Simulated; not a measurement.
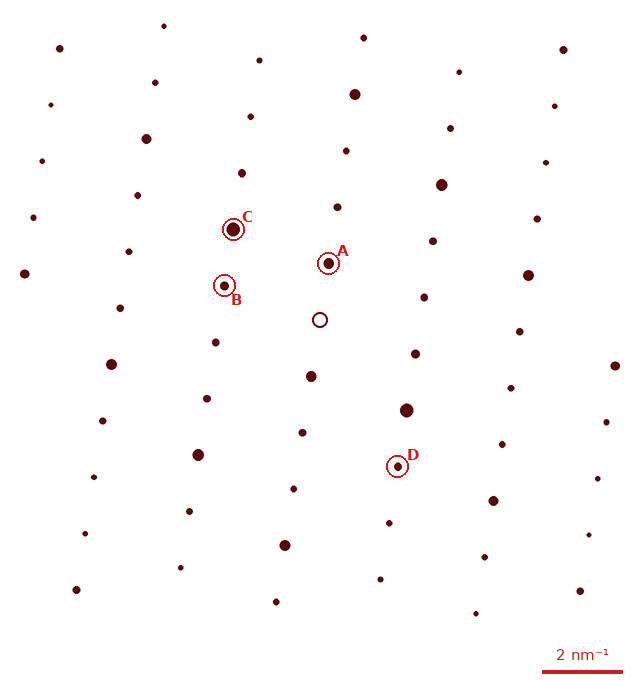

Computed electron diffraction pattern, 200 kV, single scattering only, B = 0.8 Å². The zone axis points towards the electron source and the pattern is seen from the source side.

Crystal: NdTe2, space group R-3m (No. 166), a = 4.60 Å, c = 20.87 Å (hexagonal axes). Structure: the input geometry of an electronic-structure calculation (not necessarily at equilibrium); the starting structure was generated, so it need not be a known form of this composition.

Spot A is indexed 0 0 -3 and spot B 0 1 -1.

**Give hkl for C, D.**

C = A + B = 0 1 -4 (d = 3.167 Å). D = −2A − B = 0 -1 7 (d = 2.387 Å).

**Which zone axis is this?**

The cross product of A and B is parallel to [100]; every spot obeys hu + kv + lw = 0.

**What are the spacings of A and B and the angle between them?**

d(A) = 6.957 Å, d(B) = 3.915 Å, and the angle is 79.2°.

The PBEsol cell relaxation behind this (3 atoms in its input) was stopped at its time limit after 5.1 min of wall time on 4 threads (processor not recorded). The program was a development build.
